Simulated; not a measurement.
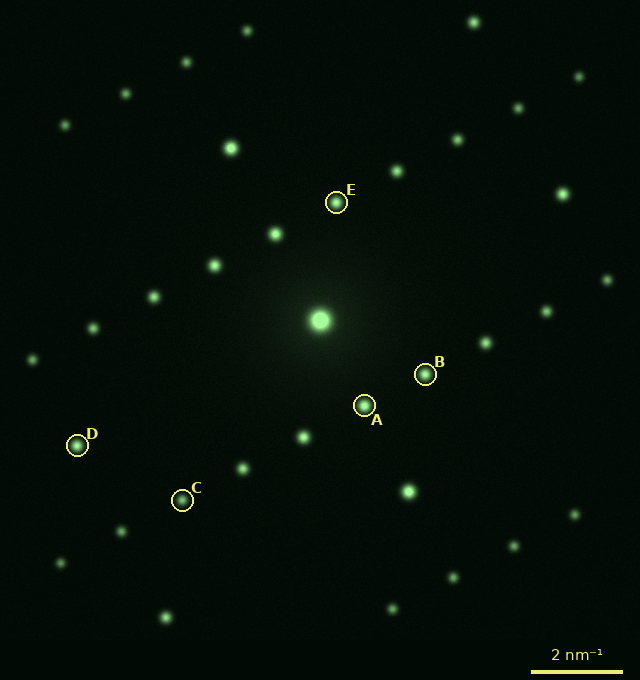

Simulated selected-area electron diffraction pattern (100 kV, kinematic approximation, thin crystal, B = 0.5 Å² for all atoms). The zone axis points towards the electron source and the pattern is seen from the source side.

Crystal: Rb, space group Pm-3n (No. 223), a = 9.343 Å. Structure: the geometry relaxed with the program, DFT, RPBE, plane waves (420 eV) with PAW, scalar-relativistic; the starting structure was generated, so it need not be a known form of this composition.

Spot A is indexed 0 0 -2 and spot B -1 1 -2.

What are the indices of the remaining marked spots?

Answer. C = 4A − 3B = 3 -3 -2 (d = 1.992 Å). D = 4A − 4B = 4 -4 0 (d = 1.652 Å). E = −2A + B = -1 1 2 (d = 3.814 Å).

Find the zone axis.

Answer. The cross product of A and B is parallel to [110]; every spot obeys hu + kv + lw = 0.

Timing: the RPBE relaxation behind this (8 atoms in its input) took 11 s (wall time) on 4 threads of Arm Neoverse V1, with a peak memory of 1 GiB. The host was shared, so the time is rough. The program was a development build.
